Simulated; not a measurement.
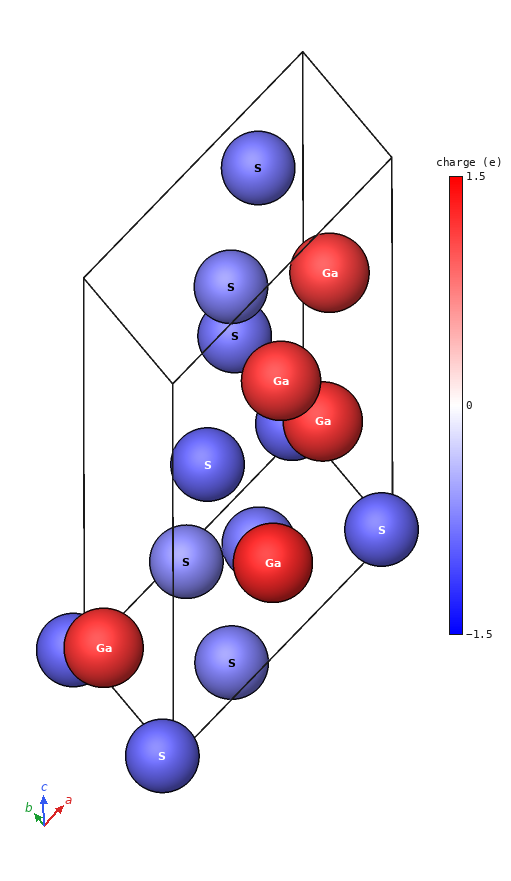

We look at a spheres-only model of the crystal slightly off an axis. The box is the cell (the run's own, in a reduced setting); atoms on or close to its faces, edges and corners are drawn wherever they repeat. The atoms of this Ga2S3 cell are coloured by their Bader charge.

All computed values are from DFT, PAW plane waves, PBE. Settings: plane-wave cutoff 420 eV, k-points about 0.35 Å⁻¹ apart, Gaussian smearing of 0.27 eV, no spin polarisation.

What charges do the elements carry?

Answer. Most positive: Ga; most negative: S. Charges: about Ga +1.1 to +1.2 e; S -0.9 to -0.7 e.

Where the cell comes from: a generated cell, made by putting these elements into a known structure type (the compound may or may not exist in this form), with the atoms shaken. No relaxation was applied. It was run through an electronic-structure code as a DFT input.

At this level of theory the cell isn't at rest (compressed, at 5 GPa and force components up to 3.0 eV/Å), so its distances can differ from those at equilibrium, the more so the softer the solid.

The run behind this (10 atoms in its input) took 1.8 min of wall time on one thread (processor not recorded). The program was a development build.
